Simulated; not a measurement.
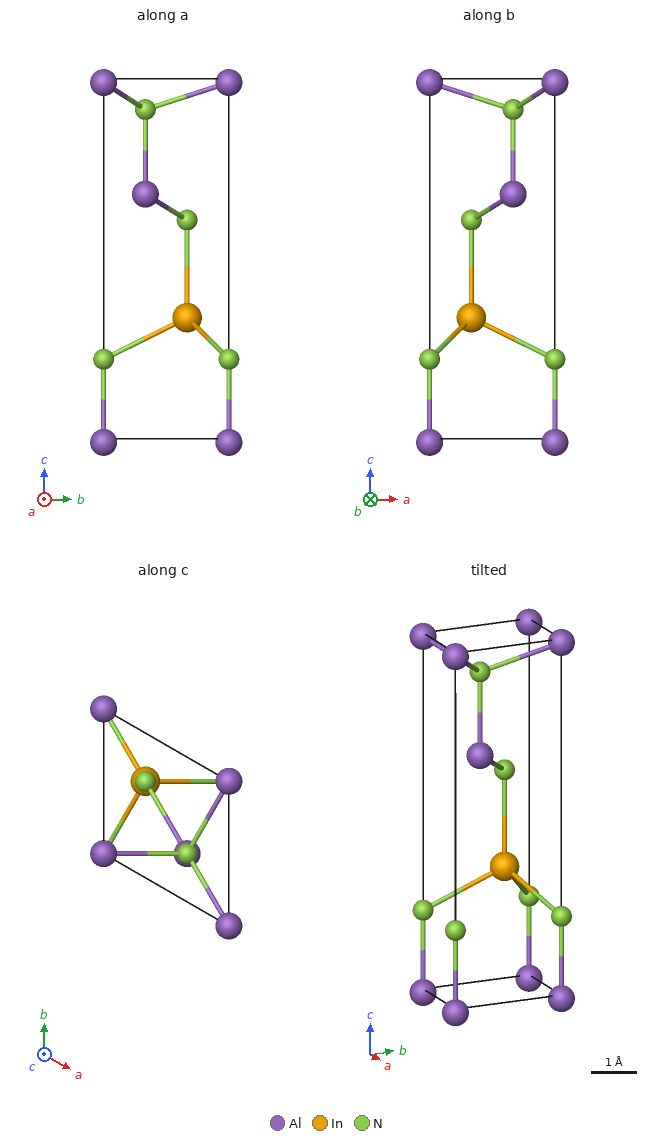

The figure gives a ball-and-stick picture of the atoms, viewed along the a axis, along the b axis, along the c axis and slightly off an axis. The edges of the conventional unit cell are marked.

Lattice parameters: a = 3.2267 Å, b = 3.2267 Å, c = 8.0239 Å, α = 90.000°, β = 90.000°, γ = 120.000°.

Reconstruct the structure as a CIF with its space group and independent sites, with free fractional coordinates to two decimals.

Answer.
```cif
data_structure
_symmetry_space_group_name_H-M 'P 3 m 1'
_symmetry_Int_Tables_number 156
_cell_length_a 3.2267
_cell_length_b 3.2267
_cell_length_c 8.0239
_cell_angle_alpha 90.000
_cell_angle_beta 90.000
_cell_angle_gamma 120.000
_cell_volume 72.35
loop_
_atom_site_label
_atom_site_type_symbol
_atom_site_symmetry_multiplicity
_atom_site_Wyckoff_symbol
_atom_site_fract_x
_atom_site_fract_y
_atom_site_fract_z
_atom_site_occupancy
Al1 Al 1 a 0.00 0.00 0.99 1
Al2 Al 1 c 0.6667 0.3333 0.68 1
In1 In 1 b 0.3333 0.6667 0.34 1
N1 N 1 c 0.6667 0.3333 0.91 1
N2 N 1 b 0.3333 0.6667 0.61 1
N3 N 1 a 0.00 0.00 0.22 1
```

Source of the structure: a structure type filled with these elements by a generator (whether the compound takes this form wasn't checked). Earlier steps of the study, as a rule a relaxation of our own, may have changed the cell and positions, so they can lie some per cent off the listed ones. A calculation with the program used it as input.

At this level of theory the run's own cell isn't at rest (compressed, at 4 GPa), so its distances can differ from those at equilibrium, the more so the softer the solid.

Cost: the PBE band structure behind this (6 atoms in its input) took 5.3 s of wall time on 4 threads of Arm Neoverse V1, with a peak memory of 0.41 GiB. The command was `dft run input.yaml --threads 4 --pin off --max-ram 6451MiB --backend cpu --events-out ev --progress --plain --runs-dir out`. The host was shared with other jobs. The program was a development build.
